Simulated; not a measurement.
# MnSi (F-43m): reference runs

How does MnSi come out in PBE? The cell is run as given and disturbed.

All numbers are computed with an electronic-structure code; they aren't measurements. Logs are shortened: lines on timing, memory, paths and dates and some standing lists are left out, and cuts for length are marked.

### Step 1. The crystal as given

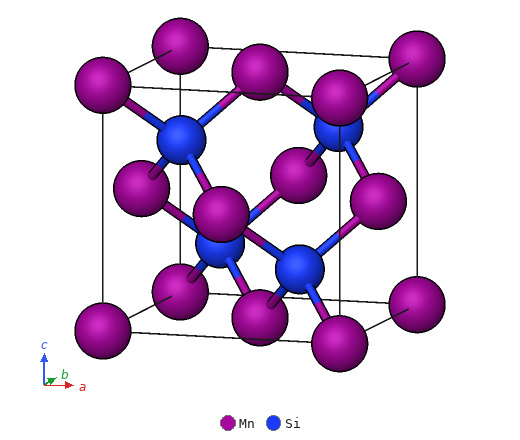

The structure, seen slightly off an axis (manganese purple, silicon blue).

The cell was built by a generator and needn't be a form met in nature.

### Step 2. Single point, PBE, collinear spin, ferromagnetic start

File input.yaml:

```yaml
crystal:
  lattice:
    - [0.0, 2.5272246, 2.5272246]
    - [2.5272246, 0.0, 2.5272246]
    - [2.5272246, 2.5272246, 0.0]
  atoms:
    - { symbol: Mn, position: [0.0, 0.0, 0.0], spin: 4.0 }
    - { symbol: Si, position: [0.25, 0.25, 0.25] }
kpoints:
  mp_grid: { grid: [9, 9, 9] }
scf:
  occupations: { method: fermi_dirac, width: 0.05 }
hamiltonian:
  xc: pbe
  pseudopotentials: { kind: all_electron, lapw: { basis_error: 0.001 } }
magnetization:
  spin_polarized: true
output:
  forces: true
  stress: true
  eigenvalues: true
  populations: true
```

Potentials or basis: all-electron LAPW, scalar-relativistic.

Launch:

```sh
> dft run input.yaml --threads 2 --pin off --max-ram 6144MiB --backend cpu --events-out ev --progress --plain --runs-dir out
```

Log:

```text
Warning: RAYON_NUM_THREADS=2 ignored (pool sized by the plan → 2); use --threads N
Mn: projections on atomic orbitals take those of the free atom 1s2 2s2 2p6 3s2 3p6 3d5 4s2, of charge +0.00 (hamiltonian.pseudopotentials.projection_atoms)
Si: projections on atomic orbitals take those of the free atom 1s2 2s2 2p6 3s2 3p2, of charge +0.00 (hamiltonian.pseudopotentials.projection_atoms)
LAPW: plane waves up to 9.467 Å⁻¹, error target 1.0e-3 eV per atom; small_component_spin mean_spin; Si in spheres of 1.009 Å, 12 of its electrons in bands, Dirac shells []; Mn in spheres of 1.179 Å, 15 of its electrons in bands, Dirac shells [] (how accurate: hamiltonian.pseudopotentials.lapw.basis_error, Limitations)
Engine: dft, x86_64-unknown-linux-gnu
Pseudopotentials: kind: all_electron
Pseudopotential: Mn, LAPW, valence charge 15, lapw/all_electron/scalar/gaussian/Mn, Koelling and Harmon's equation, gaussian nucleus
Pseudopotential: Si, LAPW, valence charge 12, lapw/all_electron/scalar/gaussian/Si, Koelling and Harmon's equation, gaussian nucleus
Functional definition: PBE
  parameter kappa = 0.804
  parameter beta = 0.06672455060314922
  exchange = pbe_x(kappa = kappa, mu = beta*pi^2/3)
  correlation = pbe_c(beta = beta)
Crystal: 2 atoms, lattice volume = 32.282 Å³
Basis set: ecut = 341.49534251054035 eV, 459 PW (Γ), exchange–correlation at level 2
Bands: 20, of which v1, the nominal top of the filled ones, is band 14 counted from 1 (13 counted from 0)
Symmetry: 24 space group operations
Space group: F-43m (ITA 216), of the structure as read, at distance tolerance 3.2e-5 Å
Magnetic group: BNS 216.74 (UNI 1576), of the structure as read, at distance tolerance 3.2e-5 Å
k-points: 35 of 729 (time reversal used)
Non-local potential: Mn, projectors of the file, none
Non-local potential: Si, projectors of the file, none
Initial density: superposition of atomic densities (chi_scale 0.1, normalization cell)
Starting moments: Σ|m| = 4 μB on 1 of 2 sites
Initial wavefunctions: plane waves of lowest kinetic energy (no species holds an atomic orbital)
Functional: x = pbe(κ = 0.804, μ = 0.2195149727645171), c = pbe(β = 0.06672455060314922)
iter 1 solved again at ethr=1.95e-3 eV; its pass at ethr=1.00e-1 eV (dr2=5.28e-1 eV) is discarded
SCF iter   1: F=—  HF=-39418.869192 eV  |F-HF|=—  |Δ(HF+E_count)|=         —  Δρ=5.54e-2 (↑4.05e-2 ↓5.54e-2)  dr2=5.29e-1  dr2_m=5.85e-1  M=2.224 μB ∫|m|=2.604 μB  β_m=0.30  ethr=1.95e-3  ⟨swp⟩=2.0  Hψ=9144  notcnv=0
Mixer restart at iter 1: flushing history
preconditioner: auto → Kerker (q_TF=auto, 2.648 Å⁻¹)  [metal: Δε(μ)=0.092 eV  Ē_g=8.779 eV  σ=0.050 eV  W_gap=0.41  n_scr=14 (ndim 8)  ℏωp=21.7 eV  f_vac=0.000  D(μ)=1.26/eV (n_scr^D=14)]
spin=Collinear: Kerker preconditioning applied to the charge; magnetization (m = ρ↑ − ρ↓) channel mixes plain (no charge-response kernel on spin).
SCF iter   2: F=—  HF=-39418.774936 eV  |F-HF|=—  |Δ(HF+E_count)|=   9.43e-2  Δρ=4.15e-2 (↑3.08e-2 ↓4.15e-2)  dr2=3.46e-1  dr2_m=3.24e-1  M=2.162 μB ∫|m|=2.549 μB  β_m=0.65  ethr=1.95e-3  ⟨swp⟩=2.0  Hψ=3990  notcnv=0
preconditioner: auto → none  [insulator: Δε(μ)=0.149 eV  Ē_g=8.766 eV  σ=0.050 eV  W_gap=0.63  n_scr=14 (ndim 8)  ℏωp=21.7 eV  f_vac=0.000  D(μ)=0.88/eV (n_scr^D=8)  ε∞_Penn≈7.1]
SCF iter   3: F=—  HF=-39418.652688 eV  |F-HF|=—  |Δ(HF+E_count)|=   1.22e-1  Δρ=1.06e-2 (↑1.06e-2 ↓6.17e-3)  dr2=1.29e-1  dr2_m=2.30e-3  M=2.047 μB ∫|m|=2.473 μB  β_m=0.49  ethr=1.28e-3  ⟨swp⟩=3.0  Hψ=4176  notcnv=0
iter 4 solved again at ethr=1.51e-5 eV; its pass at ethr=4.78e-4 eV (dr2=4.06e-3 eV) is discarded
SCF iter   4: F=—  HF=-39418.583820 eV  |F-HF|=—  |Δ(HF+E_count)|=         —  Δρ=2.03e-3 (↑2.03e-3 ↓1.69e-3)  dr2=4.08e-3  dr2_m=1.53e-4  M=2.029 μB ∫|m|=2.438 μB  β_m=0.49  ethr=1.51e-5  ⟨swp⟩=2.0  Hψ=6791  notcnv=0
Mixer restart at iter 4: flushing history
the basis was enlarged: its passes take 989.0 KiB over the memory plan, 2 of 2 planned eigensolver slots
SCF iter   5: F=—  HF=-39418.587357 eV  |F-HF|=—  |Δ(HF+E_count)|=   3.54e-3  Δρ=2.18e-3 (↑2.18e-3 ↓1.22e-3)  dr2=5.51e-3  dr2_m=1.52e-4  M=2.038 μB ∫|m|=2.450 μB  β_m=0.41  ethr=1.51e-5  ⟨swp⟩=3.0  Hψ=4293  notcnv=0
SCF iter   6: F=—  HF=-39418.584586 eV  |F-HF|=—  |Δ(HF+E_count)|=   2.77e-3  Δρ=6.68e-4 (↑6.68e-4 ↓4.98e-4)  dr2=2.78e-4  dr2_m=3.91e-5  M=2.035 μB ∫|m|=2.443 μB  β_m=0.53  ethr=1.51e-5  ⟨swp⟩=2.6  Hψ=3633  notcnv=0
SCF iter   7: F=—  HF=-39418.584996 eV  |F-HF|=—  |Δ(HF+E_count)|=   4.10e-4  Δρ=1.56e-4 (↑1.56e-4 ↓1.24e-4)  dr2=1.03e-5  dr2_m=2.69e-6  M=2.036 μB ∫|m|=2.443 μB  β_m=0.64  ethr=1.03e-6  ⟨swp⟩=2.8  Hψ=3701  notcnv=0
SCF iter   8: F=—  HF=-39418.585036 eV  |F-HF|=—  |Δ(HF+E_count)|=   3.92e-5  Δρ=3.37e-5 (↑3.37e-5 ↓2.61e-5)  dr2=3.56e-7  dr2_m=1.65e-7  M=2.037 μB ∫|m|=2.443 μB  β_m=0.75  ethr=3.80e-8  ⟨swp⟩=3.0  Hψ=3933  notcnv=0
SCF iter   9: F=—  HF=-39418.585038 eV  |F-HF|=—  |Δ(HF+E_count)|=   1.87e-6  Δρ=6.83e-6 (↑6.83e-6 ↓4.07e-6)  dr2=6.91e-9  dr2_m=8.08e-9  M=2.037 μB ∫|m|=2.443 μB  β_m=0.84  ethr=1.32e-9  ⟨swp⟩=3.0  Hψ=3964  notcnv=0
SCF iter  10: F=—  HF=-39418.585038 eV  |F-HF|=—  |Δ(HF+E_count)|=   4.71e-8  Δρ=1.10e-6 (↑8.23e-7 ↓1.10e-6)  dr2=1.71e-10  dr2_m=2.45e-10  M=2.037 μB ∫|m|=2.443 μB  β_m=0.84  ethr=2.56e-11  ⟨swp⟩=3.0  Hψ=3964  notcnv=0
SCF iter  11: F=-39418.585038 eV  HF=-39418.585038 eV  |F-HF|=2.15e-9  |Δ(HF+E_count)|=  5.53e-10  Δρ=6.56e-7 (↑6.56e-7 ↓2.72e-7)  dr2=3.26e-10  dr2_m=2.01e-11  M=2.037 μB ∫|m|=2.443 μB  ethr=1.65e-12 (applied; sched 1.00e-12)  ⟨swp⟩=3.0  Hψ=3955  notcnv=0
SCF 1 converged in 11 iterations: F = -39418.585038 eV  dr2 = 3.26e-10
SCF converged after 11 iterations
Magnetization: 2.0373 μB (14.5186 up, 12.4814 down)
Absolute magnetization: 2.4429 μB (∫|ρ↑−ρ↓|)
Spin contamination: 0.0940 ħ² per cell (⟨S²⟩ above its minimum at these occupations)
Per-site moments (μB) at R_I (Å): [(2.150402086241119, 1.179320083109964), (-0.1003382048207051, 1.0093205889457142)]
Free energy (F): -39418.585038 eV
Harris-Foulkes:  -39418.585038 eV  (|F-HF|=2.15e-9)
Internal energy: -39418.575291 eV  (E = F + TS)
E sigma→0 (E₀):  -39418.580164 eV
Entropy (-TS):   -0.009747 eV (-4.873 meV/atom)
Fermi energy:    10.968235 eV
--- Per-component energies (eV) ---
  E_band       = -980.279722
  E_kinetic    = 39852.222677
  E_xc         = -1993.512251
  E_electrostatic = -77277.285717  (all electrons and nuclei)
  E_smearing   = -0.009747  (= −TS)
  E_closure    = 0.000000  (closes the sum)
  E_atoms      = -39405.593203  (free atoms, spherical and without spin; not in F)
  Σ components = -39418.585038   (vs F -39418.585038, Δ=0.00e0)
  Basis errors (estimates in eV, not in F): energy 4.5e-4 per atom: plane waves 4.1e-4 (2.4e-4 summed), levels above the bands 9.1e-79, relativity 2.9e-8, radial functions 3.7e-5, core shells 8.9e-8; eigenvalues (radial functions only) 8.9e-7; not estimated: angular momenta, meshes, grids; target (lapw.basis_error) 1.0e-3; muffin-tin radii Si 1.009 Å, Mn 1.179 Å
--- Forces (eV/Å), atoms counted from 1 ---
  atom   1  Mn     0.00000000    -0.00000000     0.00000000
  atom   2  Si    -0.00000000     0.00000000     0.00000000
  max |Σ_I F_I| component: 1.20e-16 eV/Å
--- Stress (GPa, compression-positive) ---
       19.005531      -0.000000       0.000000
       -0.000000      19.005531      -0.000000
        0.000000      -0.000000      19.005531
  P = ⅓ Tr σ = 19.0055 GPa (190.055 kbar)
--- Band table (eV; the first three rows and the last of 70) ---
  k-point 0 ↑: bands = ["-121.9093", "-77.9292", "-77.9292", "-77.9292", "-68.9289", "-37.7237", "-37.7237", "-37.7237", "0.8883", "8.0822", "8.0822", "8.0822", "9.1989", "9.1989", "17.9440", "17.9440", "17.9440", "18.8846", "18.8846", "18.8846"]
  k-point 1 ↑: bands = ["-121.9093", "-77.9292", "-77.9292", "-77.9292", "-68.9288", "-37.7255", "-37.7240", "-37.7240", "1.0860", "7.9775", "8.1331", "8.1331", "9.1835", "9.1835", "15.9611", "17.3225", "17.3225", "19.3615", "19.5558", "19.5558"]
  k-point 2 ↑: bands = ["-121.9093", "-77.9294", "-77.9292", "-77.9292", "-68.9284", "-37.7300", "-37.7246", "-37.7246", "1.6533", "7.6901", "8.2269", "8.2269", "9.2018", "9.2018", "13.5357", "16.4907", "16.4907", "19.2504", "20.1687", "20.1687"]
  k-point 34 ↓: bands = ["-121.9499", "-77.9821", "-77.9819", "-77.9818", "-66.6214", "-35.4771", "-35.4736", "-35.4694", "4.3222", "7.7453", "8.7293", "9.9347", "10.3846", "11.2551", "12.2367", "12.6891", "14.0121", "19.9892", "20.8294", "21.9785"]
--- Löwdin populations: 2 sites ---
  site symbol       q [e]    m [muB]
     0     Mn     24.5253     2.3662
     1     Si     14.3276    -0.3427
  spilling = 0.003771 (of n_electrons = 39.000000)
```

It took 47 s on 2 threads of Intel Xeon at 2.50GHz (Skylake/Cascade Lake), shared host; peak memory 0.41 GiB.

Results:

- Free energy: -39418.5850 eV
- Pressure: 19.0 GPa
- Band gap on the k mesh: none (metal or under the smearing width)
- Net moment: 2.04 μB per cell
- Absolute moment: 2.44 μB per cell
- Site moments: Mn +2.15; Si -0.10 μB
- Loewdin charges: Mn +0.47; Si -0.33 e

Caveat: the atomic charges don't sum to the cell's charge; so large a pressure means that the cell lies far from this level's equilibrium, or that cutoff or potentials fall short.

### Step 3. Single point, PBE, collinear spin, ferromagnetic start (atoms moved at random, drawn with an rms of 0.05 Å)

Edit input.yaml of step 2 so:

```diff
@@ -6,4 +6,4 @@
   atoms:
-    - { symbol: Mn, position: [0.0, 0.0, 0.0], spin: 4.0 }
-    - { symbol: Si, position: [0.25, 0.25, 0.25] }
+    - { symbol: Mn, position: [0.013282, 6.1e-05, -0.003546], spin: 4.0 }
+    - { symbol: Si, position: [0.250977, 0.251403, 0.244421] }
 kpoints:
```

Potentials or basis: all-electron LAPW, scalar-relativistic.

Launch:

```sh
> dft run input.yaml --threads 2 --pin off --max-ram 6144MiB --backend cpu --events-out ev --progress --plain --runs-dir out
```

It took 5.4 min on 2 threads of Intel Xeon at 2.50GHz (Skylake/Cascade Lake), shared host; peak memory 1.3 GiB.

Results (log left out):

* Free energy: -39418.5702 eV
* Pressure: 19.1 GPa
* Largest force: 0.655 eV/Å
* Band gap on the k mesh: none (metal or under the smearing width)
* Net moment: 2.04 μB per cell
* Absolute moment: 2.44 μB per cell
* Site moments: Mn +2.14; Si -0.10 μB
* Loewdin charges: Mn +0.47; Si -0.33 e

Forces on the atoms (eV/Å):
```
Mn  -0.071 -0.516 -0.397
Si   0.071  0.516  0.397
```

Stress tensor (GPa, compression positive):
```
19.26  2.87  3.75
 2.87 19.02  0.32
 3.75  0.32 19.12
```

Levels at points of the mesh, in eV from the Fermi level:
Spin up:
```
           k point  band 12  band 13  band 14  band 15  band 16  band 17  band 18  band 19
(0.00, 0.00, 0.00)    -2.84    -1.77    -1.76     6.86     6.98     7.05     7.90     7.92
```
Spin down:
```
           k point  band 8  band 9  band 10  band 11  band 12  band 13  band 14  band 15  band 16  band 17
(0.00, 0.00, 0.00)  -46.40  -10.06    -1.88    -1.83    -1.77     0.57     0.57     7.15     7.32     7.45
```

Caveat: the atomic charges don't sum to the cell's charge.
